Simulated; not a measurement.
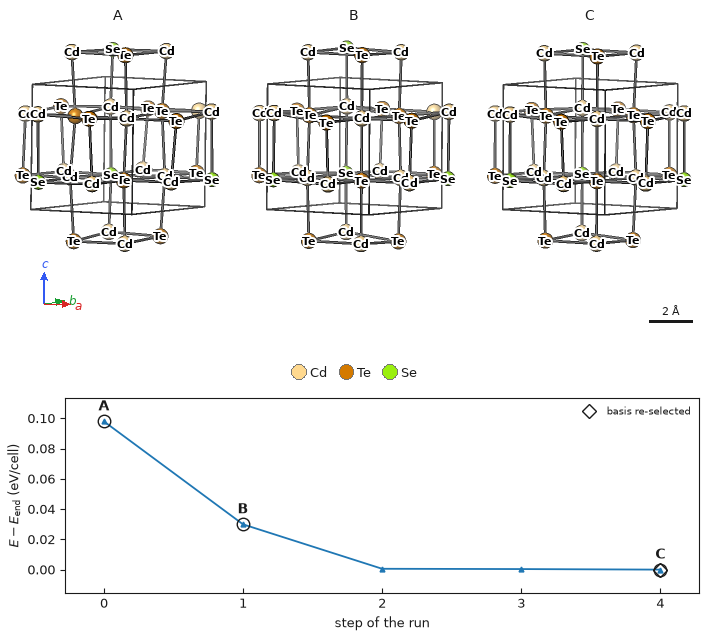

Frames of a relaxation of crystalline Cd4Te3Se (built on the Ga4Ni3Pt-146 type type), marked on the history of the run. Style: ball-and-stick. Shown: the cell of the calculation, reduced to other axes, from a free direction. Lengths and directions refer to the drawn axes.

Case: shaken.

Computed with an electronic-structure code, DFT, PBEsol, plane waves, PAW. Set-up: plane-wave cutoff 420 eV; k-point mesh 4 × 4 × 4; occupations fermi dirac; smearing width 0.05 eV; no spin polarisation; cell and atoms relaxed; force threshold 0.01 eV/Å; at most 120 steps.

Question: Describe the path.

Answer: The energy falls by 97.9 meV per cell of the calculation in 3 accepted moves (4 points after the start). Largest force component: 0.34 eV/Å at the start, 0.001 eV/Å at the end. The pressure goes from 0.88 to 0.00 GPa. The SCF was repeated once at an unchanged geometry on a basis and grid sized afresh for the cell, which shifted the energy by 0.4 meV per cell of the calculation at most. The atom that moves furthest relative to the cell is a Te atom (0.13 Å roughly along −c). Largest moves by element: Te 0.13 Å, Cd 0.10 Å, Se 0.08 Å. The drawn cell changes as follows: a 5.851 → 5.918 Å (+1.1 %), b 5.919 → 5.921 Å (0.0 %), c 5.946 → 5.930 Å (−0.3 %), α 88.7° → 89.9°, β 89.8° → 90.1°, γ 89.4° → 89.9°; the volume changes by +0.9 %. Among the contacts that change: Cd–Te 3.096 → 2.956 Å, Cd–Te 2.869 → 2.985 Å, Cd–Te 2.861 → 2.957 Å, Cd–Se 3.228 → 3.139 Å. Bond angles that change, for instance: Cd–Te–Cd 173.3° → 179.0°, Te–Cd–Te 173.3° → 179.0°, Te–Cd–Te 96.5° → 90.8°. Within 0.06 Å the space group is P1 at the start and R3m at the end; at a tighter tolerance small leftover displacements or strains of the cell lower it. From step 0 to 1: a Te atom moves most (0.19 Å), volume +2.1 %, energy −68.0 meV per cell of the calculation. From step 1 to 4: a Te atom moves most (0.08 Å), volume −1.2 %, energy −29.9 meV per cell of the calculation.

```csv
step,"E − E(0), meV/atom","largest force component, eV/Å","pressure, GPa","volume, Å³/atom",note
0,0.00,0.3350,0.88,25.737,
1,-8.50,0.2446,-0.65,26.286,
2,-12.17,0.0070,0.04,25.956,
3,-12.19,0.0010,0.00,25.970,
4,-12.24,0.0010,0.00,25.970,"same geometry, new basis"
```

The PBEsol relaxation behind this (8 atoms in its input) took 1.7 min (wall time) on 4 threads of Arm Neoverse V1, with a peak memory of 0.94 GiB. Launch command: `dft run input.yaml --threads 4 --pin off --max-ram 4608MiB --backend cpu --events-out ev --progress --plain --runs-dir out`. The host was shared, so the time is rough. The program was a development build.
